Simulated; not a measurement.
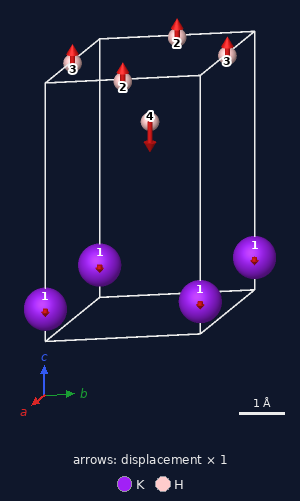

A relaxation of crystalline KH₃ (built on the random type) (coarse preliminary run). The starting structure is drawn; red arrows show the displacements (the part carried along by the change of the cell is left out), at their true length.

The picture is a ball-and-stick view of the cell of the calculation, seen slightly off an axis.

Case: random cell with space group Cmm2 (No. 35).

Method: DFT PBE, scalar-relativistic, plane waves, PAW. Set-up: plane-wave cutoff 420 eV; k-point mesh 6 × 6 × 4; occupations gaussian; smearing width 0.1 eV; no spin polarisation; cell and atoms relaxed; force threshold 0.04 eV/Å; at most 70 steps.

Q: What did the optimiser do to the structure, and how much energy did it gain?

A: The largest move relative to the cell is that of H4, 0.72 Å along −c. By element the largest moves are H 0.72 Å, K 0.19 Å. The volume changes by −4.1 %, with a = b 3.519 → 5.500 Å (+56.3 %), c 6.076 → 4.388 Å (−27.8 %), γ 119.5° → 151.8°. Near-neighbour distances that change, for instance: K1–K1 3.519 → 5.500 Å, K1–H4 4.191 → 2.581 Å, K1–K1 (another image) 3.547 → 2.684 Å, K1–H2 1.938 → 2.751 Å. New near contacts form, among them: K1–H4 (4.19 → 2.58 Å). Among the angles between lasting bonds that change: H2–K1–H3 103.3° → 151.7°, K1–H2–K1 130.4° → 177.7°, H2–K1–H2 130.4° → 177.7°. The space group stays Cmm2 (No. 35). The energy falls by 881 meV per atom in 20 accepted moves (23 points after the start). Largest force component: 2.6 eV/Å at the start, 0.03 eV/Å at the end. Pressure: 7.62 GPa at the start and −0.08 GPa at the end. At 3 points the geometry stayed and the basis and grid were re-selected for the new cell (energy shift of 25.4 meV per atom at most each time). The run took 81 s on 1 thread of Arm Neoverse V1, with other jobs on the host, peak memory 0.34 GiB.
